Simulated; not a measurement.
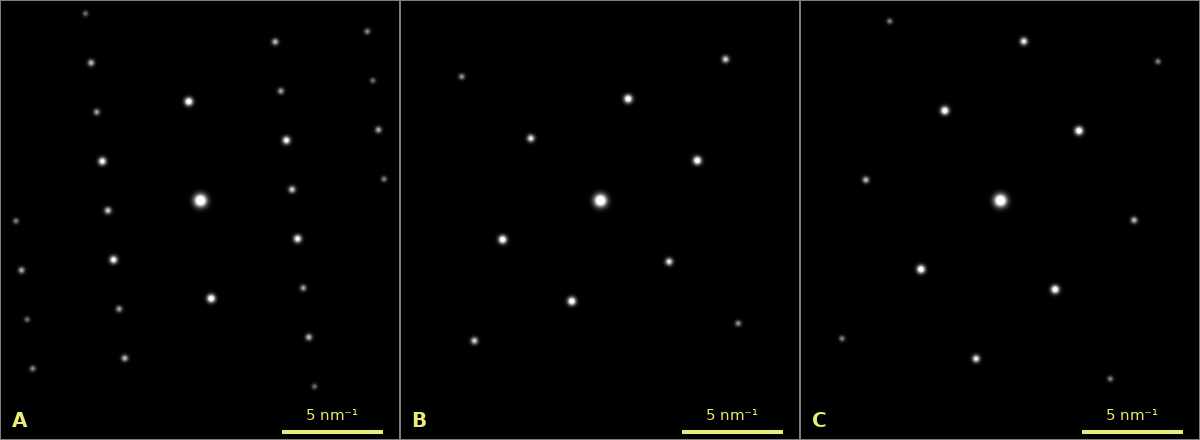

Simulated selected-area electron diffraction patterns (120 kV, kinematic approximation, thin crystal, B = 0.5 Å² for all atoms).

All three come from Mn, space group P6_3/mmc (No. 194), a = 2.493 Å, c = 4.037 Å (hexagonal axes). Structure: the input geometry of an electronic-structure calculation (not necessarily at equilibrium); the starting structure was generated, so it need not be a known form of this composition.

Q: Assign the zone axes [100], [101], [211] to A, B and C.

A: A is [100]: rectangular net of 0 0 1 (itself extinct) at d = 4.04 Å and 0 1 0 at d = 2.16 Å, at 90.0°. B is [101]: centred rectangular net of 0 1 0 at d = 2.16 Å and 1 0 -1 at d = 1.90 Å, at 63.8°. C is [211]: centred rectangular net of 0 1 -1 at d = 1.90 Å and -1 1 1 at d = 1.90 Å, at 80.4°.

Cost: the calculation behind this (2 atoms in its input) took 2.8 min (wall time) on 2 threads of Intel Xeon Platinum 8259CL (Skylake/Cascade Lake). The host was shared, so the time is rough. The program was a development build.
